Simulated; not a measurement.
**What a change does: single-point calculation on Ni**

System: Ni (P6₃/mmc, 2 atoms in the cell).
Method of run A: DFT, r2SCAN, plane waves, PAW, spin-polarised.

The structure is a generated one, with these elements put on the sites of a known structure type; it need not be a known phase. Text and figures count atoms from 1; the logs count them from 0 in places.

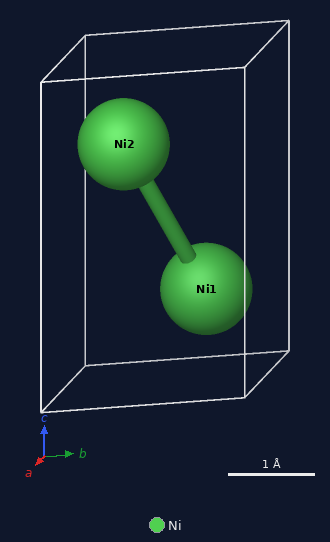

Figure 1. The structure (ball-and-stick view of the cell of the calculation, seen slightly off an axis; atoms are numbered from 1 in the order of the input). Near neighbours in the crystal (not all of them lie inside the picture): Ni has 12 Ni at 2.46 to 2.51 Å.

Input, run A:
```yaml
crystal:
  lattice:
    - [2.514627, 0.0, 0.0]
    - [-1.257309, 2.177734, 0.0]
    - [0.0, 0.0, 3.981978]
  atoms:
    - { symbol: Ni, position: [0.33333, 0.66667, 0.25], spin: -0.8 }
    - { symbol: Ni, position: [0.66666, 0.33333, 0.75], spin: -0.8 }
kpoints:
  mp_grid: { grid: [8, 8, 5], shift: [0, 0, 0] }
magnetization:
  spin_polarized: true
scf:
  occupations: { method: fermi_dirac, width: 0.032 }
hamiltonian:
  pseudopotentials: { kind: paw }
  xc: r2scan
basis:
  ecutwfc: "33.1 Ry"
output:
  forces: true
  stress: true
  eigenvalues: true
```

Command:
```bash
dft run input.yaml --threads 1 --pin off --max-ram 2560MiB --backend cpu --events-out ev --progress --plain --runs-dir out
```

Hardware: 1 thread of an x86-64 CPU, shared host.

Output, shortened to warnings, some set-up lines, iterations and results (run A):
```
Warning: the atoms were moved onto the symmetric positions of the space group found under crystal.symmetry.tolerance 1.0e-5 (fractional; no operation is sought that the atoms, as they stand in a round, miss by more than twice it, and no atom is moved by as much as it), and the run uses the moved positions. Before a round's move an operation carried an atom to 1.26e-5 Å from where it should land, …
Warning: basis.ecutwfc = 450.3484423711014 eV is below the records' recommended 500 eV, and the density's cutoff is lower with it unless basis.ecutrho_ratio is high enough to keep the records' density cutoff: compare with a run at a higher cutoff
Basis set: ecut = 450.3484423711014 eV, 487 PW (Γ), exchange–correlation on 72×72×120 points (64 copies of the dense FFT grid, shifted against one another)
Symmetry: 24 space group operations
k-points: 30 of 320
Initial density: superposition of atomic densities (chi_scale 0.1, normalization cell)
[...]
SCF iter   1: F=—  HF=-11688.712504 eV  |F-HF|=—  |Δ(HF+E_count)|=         —  Δρ=5.47e-2 (↑5.47e-2 ↓1.00e-2)  dr2=4.60e-1  dr2_τ=9.03e-3  dr2_m=1.56e-1  M=-1.581 μB …
SCF iter   2: F=—  HF=-11688.608670 eV  |F-HF|=—  |Δ(HF+E_count)|=   1.04e-1  Δρ=1.18e-2 (↑9.61e-3 ↓1.18e-2)  dr2=2.93e-2  dr2_τ=8.97e-4  dr2_m=8.54e-4  M=-1.532 μB …
SCF iter   3: F=—  HF=-11689.266494 eV  |F-HF|=—  |Δ(HF+E_count)|=         —  Δρ=1.38e-2 (↑1.03e-2 ↓1.38e-2)  dr2=5.12e-2  dr2_τ=1.91e-4  dr2_m=8.05e-4  M=-1.524 μB …
SCF iter   4: F=—  HF=-11689.735634 eV  |F-HF|=—  |Δ(HF+E_count)|=   4.69e-1  Δρ=9.16e-3 (↑9.16e-3 ↓7.93e-3)  dr2=2.96e-2  dr2_τ=2.14e-4  dr2_m=1.96e-4  M=-1.491 μB …
SCF iter   5: F=—  HF=-11690.348447 eV  |F-HF|=—  |Δ(HF+E_count)|=   6.13e-1  Δρ=6.89e-3 (↑6.89e-3 ↓3.39e-3)  dr2=1.61e-2  dr2_τ=4.99e-5  dr2_m=8.08e-4  M=-1.433 μB …
[... 11 lines ...]
SCF iter  17: F=—  HF=-11690.455806 eV  |F-HF|=—  |Δ(HF+E_count)|=   1.04e-6  Δρ=7.43e-6 (↑7.43e-6 ↓3.49e-6)  dr2=1.31e-8  dr2_τ=1.18e-10  dr2_m=1.18e-9  M=-1.413 μB …
SCF iter  18: F=—  HF=-11690.455807 eV  |F-HF|=—  |Δ(HF+E_count)|=   1.00e-6  Δρ=5.02e-6 (↑5.02e-6 ↓2.88e-6)  dr2=7.60e-9  dr2_τ=2.06e-11  dr2_m=2.39e-10  M=-1.413 μB …
SCF iter  19: F=—  HF=-11690.455807 eV  |F-HF|=—  |Δ(HF+E_count)|=   2.81e-7  Δρ=1.33e-6 (↑1.33e-6 ↓8.21e-7)  dr2=3.74e-10  dr2_τ=4.96e-12  dr2_m=3.66e-11  M=-1.413 μB …
SCF iter  20: F=-11690.455807 eV  HF=-11690.455807 eV  |F-HF|=1.89e-10  |Δ(HF+E_count)|=   5.77e-8  Δρ=1.45e-6 (↑1.45e-6 ↓7.34e-7)  dr2=4.31e-10  dr2_τ=9.62e-13  …
SCF 1 converged in 20 iterations: F = -11690.455807 eV  dr2 = 4.31e-10
the search or the solves at the SCF's close seem to have found levels that the self-consistency loop had missed (the run counts 1). By its estimate they hold under 1e-12 electrons; where the run keeps them, the occupations were computed again with them
this state was not tested for a lower state beside it, because the mixer in use, unlike msr1, does not test its closes by its own steps (another_mixer; see scf.mixing.algorithm and scf.lower_state_search)
SCF converged after 20 iterations
Magnetization: -1.4126 μB (17.2937 up, 18.7063 down)
Absolute magnetization: 1.7411 μB (∫|ρ↑−ρ↓|, with the PAW one-centre terms)
Spin contamination: 0.0310 ħ² per cell (⟨S²⟩ above its minimum at these occupations)
Per-site moments (μB) at R_I (Å): [(-0.7740577114060211, 1.0164441299602789), (-0.7740577114060208, 1.0164441299602789)]
Free energy (F): -11690.455807 eV
Harris-Foulkes:  -11690.455807 eV  (|F-HF|=1.89e-10)
Internal energy: -11690.441927 eV  (E = F + TS)
E sigma→0 (E₀):  -11690.448867 eV
Entropy (-TS):   -0.013880 eV (-6.940 meV/atom)
Fermi energy:    18.088969 eV
--- Per-component energies (eV) ---
  E_band       = -620.950095
  E_kinetic    = 563.688676
  E_local      = -6897.370232  (includes V_loc(G=0)·N_el)
  E_nonlocal   = 1280.748471
  E_hartree    = 2884.519270
  E_xc         = -157.102708
  E_vxc        = -233.215741  (∫ρ·V_xc dr)
  E_paw        = -3288.455572  (= ΣΔE_a)
  E_vpaw       = -1121.121250  (= ΣTr[D̂ρ^β])
  E_aug_tail   = 0.000462  (compensation charges beyond the density's cutoff)
  E_vtau       = 17.283105  (kinetic-family band-sum trace: ∫τ·v_τ [+ j·A + Jᵃ·Aᵃ] dr)
  E_ewald      = -6075.870157
  E_core_change = -0.600137  (= ΣΔE_core)
  E_smearing   = -0.013880  (= −TS)
  E_closure    = -0.000000  (closes the sum)
  Σ components = -11690.455807   (vs F -11690.455807, Δ=0.00e0)
--- Forces (eV/Å), atoms counted from 1 ---
  atom   1  Ni    -0.00000000     0.00000000    -0.00000000
  atom   2  Ni     0.00000000    -0.00000000     0.00000000
  max |Σ_I F_I| component: 1.39e-17 eV/Å
--- Stress (GPa, compression-positive) ---
      -10.328256      -0.000000      -0.000000
       -0.000000     -10.328256      -0.000000
        0.000000      -0.000000      -1.337169
  P = ⅓ Tr σ = -7.3312 GPa (-73.312 kbar)
```

The input of run B differs as follows (lines with − go, lines with + come):
```diff
-  ecutwfc: "33.1 Ry"
+  ecutwfc: 500
```

Predict how the results change.

The free energy of run B is 2.8 meV per atom lower, which measures how much it depends on this numerical setting. More plane waves can only lower the energy of a fixed Hamiltonian, so the higher cutoff gives the lower value. The number of SCF iterations is the same. The plane waves at Γ go from 487 to 573.

Output, shortened to warnings, some set-up lines, iterations and results (run B):
```
Warning: the atoms were moved onto the symmetric positions of the space group found under crystal.symmetry.tolerance 1.0e-5 (fractional; no operation is sought that the atoms, as they stand in a round, miss by more than twice it, and no atom is moved by as much as it), and the run uses the moved positions. Before a round's move an operation carried an atom to 1.26e-5 Å from where it should land, …
Basis set: ecut = 500 eV, 573 PW (Γ), exchange–correlation on 80×80×120 points (64 copies of the dense FFT grid, shifted against one another)
Symmetry: 24 space group operations
k-points: 30 of 320
Initial density: superposition of atomic densities (chi_scale 0.1, normalization cell)
[...]
SCF iter   1: F=—  HF=-11688.754120 eV  |F-HF|=—  |Δ(HF+E_count)|=         —  Δρ=5.29e-2 (↑5.29e-2 ↓1.06e-2)  dr2=4.16e-1  dr2_τ=9.02e-3  dr2_m=1.54e-1  M=-1.578 μB …
SCF iter   2: F=—  HF=-11688.615992 eV  |F-HF|=—  |Δ(HF+E_count)|=   1.38e-1  Δρ=1.17e-2 (↑9.16e-3 ↓1.17e-2)  dr2=2.76e-2  dr2_τ=7.84e-4  dr2_m=1.00e-3  M=-1.531 μB …
SCF iter   3: F=—  HF=-11689.277267 eV  |F-HF|=—  |Δ(HF+E_count)|=         —  Δρ=1.38e-2 (↑1.03e-2 ↓1.38e-2)  dr2=5.12e-2  dr2_τ=1.96e-4  dr2_m=8.20e-4  M=-1.523 μB …
SCF iter   4: F=—  HF=-11689.746887 eV  |F-HF|=—  |Δ(HF+E_count)|=   4.70e-1  Δρ=9.15e-3 (↑9.15e-3 ↓7.91e-3)  dr2=2.96e-2  dr2_τ=2.25e-4  dr2_m=2.00e-4  M=-1.490 μB …
SCF iter   5: F=—  HF=-11690.356216 eV  |F-HF|=—  |Δ(HF+E_count)|=   6.09e-1  Δρ=7.03e-3 (↑7.03e-3 ↓3.44e-3)  dr2=1.66e-2  dr2_τ=4.99e-5  dr2_m=8.46e-4  M=-1.432 μB …
[... 11 lines ...]
SCF iter  17: F=—  HF=-11690.461309 eV  |F-HF|=—  |Δ(HF+E_count)|=   1.14e-6  Δρ=8.41e-6 (↑8.41e-6 ↓3.68e-6)  dr2=1.65e-8  dr2_τ=1.72e-10  dr2_m=1.75e-9  M=-1.413 μB …
SCF iter  18: F=—  HF=-11690.461311 eV  |F-HF|=—  |Δ(HF+E_count)|=   2.14e-6  Δρ=2.81e-6 (↑2.81e-6 ↓1.08e-6)  dr2=8.89e-10  dr2_τ=1.10e-11  dr2_m=1.96e-10  M=-1.413 μB …
SCF iter  19: F=—  HF=-11690.461311 eV  |F-HF|=—  |Δ(HF+E_count)|=   3.56e-8  Δρ=1.53e-6 (↑1.53e-6 ↓1.03e-6)  dr2=5.51e-10  dr2_τ=5.53e-12  dr2_m=2.34e-11  M=-1.413 μB …
SCF iter  20: F=-11690.461311 eV  HF=-11690.461311 eV  |F-HF|=4.47e-10  |Δ(HF+E_count)|=   6.58e-8  Δρ=1.51e-6 (↑1.51e-6 ↓1.00e-6)  dr2=4.99e-10  dr2_τ=1.72e-12  …
SCF 1 converged in 20 iterations: F = -11690.461311 eV  dr2 = 4.99e-10
this state was not tested for a lower state beside it, because the mixer in use, unlike msr1, does not test its closes by its own steps (another_mixer; see scf.mixing.algorithm and scf.lower_state_search)
SCF converged after 20 iterations
Magnetization: -1.4126 μB (17.2937 up, 18.7063 down)
Absolute magnetization: 1.7411 μB (∫|ρ↑−ρ↓|, with the PAW one-centre terms)
Spin contamination: 0.0310 ħ² per cell (⟨S²⟩ above its minimum at these occupations)
Per-site moments (μB) at R_I (Å): [(-0.7740619947123903, 1.0164441299602789), (-0.77406199471239, 1.0164441299602789)]
Free energy (F): -11690.461311 eV
Harris-Foulkes:  -11690.461311 eV  (|F-HF|=4.47e-10)
Internal energy: -11690.447427 eV  (E = F + TS)
E sigma→0 (E₀):  -11690.454369 eV
Entropy (-TS):   -0.013884 eV (-6.942 meV/atom)
Fermi energy:    18.085771 eV
--- Per-component energies (eV) ---
  E_band       = -621.064145
  E_kinetic    = 563.563584
  E_local      = -6898.271022  (includes V_loc(G=0)·N_el)
  E_nonlocal   = 1281.840900
  E_hartree    = 2885.240749
  E_xc         = -157.070153
  E_vxc        = -233.169774  (∫ρ·V_xc dr)
  E_paw        = -3289.281642  (= ΣΔE_a)
  E_vpaw       = -1122.793296  (= ΣTr[D̂ρ^β])
  E_aug_tail   = 0.000451  (compensation charges beyond the density's cutoff)
  E_vtau       = 17.281561  (kinetic-family band-sum trace: ∫τ·v_τ [+ j·A + Jᵃ·Aᵃ] dr)
  E_ewald      = -6075.870157
  E_core_change = -0.600137  (= ΣΔE_core)
  E_smearing   = -0.013884  (= −TS)
  E_closure    = 0.000000  (closes the sum)
  Σ components = -11690.461311   (vs F -11690.461311, Δ=0.00e0)
--- Forces (eV/Å), atoms counted from 1 ---
  atom   1  Ni    -0.00000000     0.00000000    -0.00000000
  atom   2  Ni     0.00000000    -0.00000000     0.00000000
  max |Σ_I F_I| component: 2.31e-18 eV/Å
--- Stress (GPa, compression-positive) ---
      -10.323947      -0.000000      -0.000000
       -0.000000     -10.323947      -0.000000
        0.000000      -0.000000      -1.339407
  P = ⅓ Tr σ = -7.3291 GPa (-73.291 kbar)
```

The two runs side by side:

| quantity | run A | run B |
| --- | --- | --- |
| outcome | converged | converged |
| free energy per atom (eV) | −5845.2279 | −5845.2307 |
| energy per atom, smearing taken to zero (eV) | −5845.2244 | −5845.2272 |
| net moment of the cell (μB) | −1.41 | −1.41 |
| absolute moment of the cell (μB) | 1.74 | 1.74 |
| pressure (GPa) | −7.33 | −7.33 |
| largest force (eV/Å) | 0.000 | 0.000 |
| SCF iterations | 20 | 20 |
| irreducible k-points | 30 | 30 |
| plane waves at Γ | 487 | 573 |
| wall time (shared host) | 6 s | 6.1 s |

For run A: Warnings: the cutoff is below the recommended one; no lower state was ruled out; the structure was made exactly symmetric. For run B: Warnings: no lower state was ruled out; the structure was made exactly symmetric.
